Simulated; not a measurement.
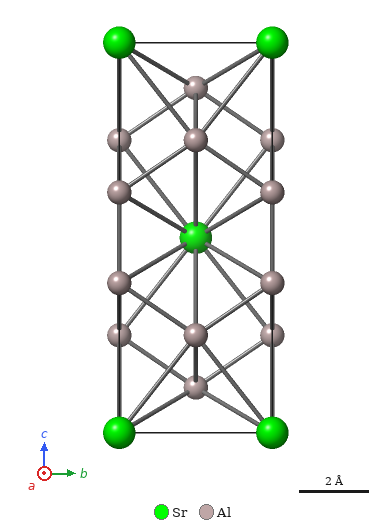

The image is a ball-and-stick drawing of a crystal, viewed along the a axis. The parallelepiped is the conventional unit cell.

The lattice constants are a = 4.460 Å, b = 4.460 Å, c = 11.368 Å, α = 90.00°, β = 90.00°, γ = 90.00°.

Pairs joined by sticks: Al–Al up to 2.95 Å, Al–Sr up to 3.86 Å (cut-off distances).

The composition is SrAl4.

Give the crystal system and centring.

Answer. Body-centred tetragonal.

What are the neighbours of Sr?

Answer. 16 Al at about 3.4 to 3.6 Å.

What kind of network do the bonds form?

Answer. The bonds build a three-dimensional framework.

The structure comes from a structure type known for this compound. The cell was then strained or its atoms displaced on purpose. It was run through an electronic-structure code as a DFT input.

The PBE single point with spin-orbit coupling behind this (5 atoms in its input) took 17 s on 4 threads of Arm Neoverse V2, with a peak memory of 0.92 GiB. The host was shared, and the program was a development build.
